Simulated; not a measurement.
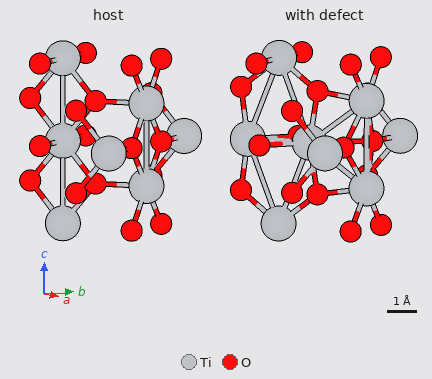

Left: perfect TiO₂. Right: the same region with one point defect, after relaxing the atoms in a supercell of 72 sites. The picture is a ball-and-stick view of the atoms within 3.8 Å of one point, seen slightly off an axis.

Computed with DFT, PBEsol, PAW, plane waves. Settings: plane-wave cutoff 420 eV; k-point mesh 1 × 1 × 1; mesh shifted by (0.25, 0.25, 0.25); collinear spin. Fermi-Dirac smearing of 0.01 eV. A uniform background neutralises the charged cell. The axes drawn are those of the host's conventional cell.

> What kind of defect was made?

An extra titanium atom is put between the host's atoms (an interstitial).

The charge state of the cell is −1.

> How does the lattice respond?

The Ti atom starts at a place that has, in the undisturbed host, about 1 O at 1.29 Å around it and ends with 4 O at 1.86 to 2.07 Å. Of the host's atoms, a titanium atom moves furthest from its site, by 1.20 Å. The Ti atom itself moves about 0.74 Å from where it was put, the exact value depending on how a shift of the host is counted. The cell's net moment is 0.99 μB.

Limits of the set-up: the cell is charged, on a uniform background, and energies carry no finite-size correction.

The PBEsol relaxation behind this (73 atoms in its input) took 37 s (wall time) on one NVIDIA GB200 GPU, with 8 threads of Arm Neoverse V2. Command: `dft run in.yaml --threads 8 --pin off --max-ram 118750MiB --runs-dir r --events-out ev --progress --plain --backend cuda --devices 0, --max-vram 170GiB`. The machine was shared, so the time is rough. The program was a development build.
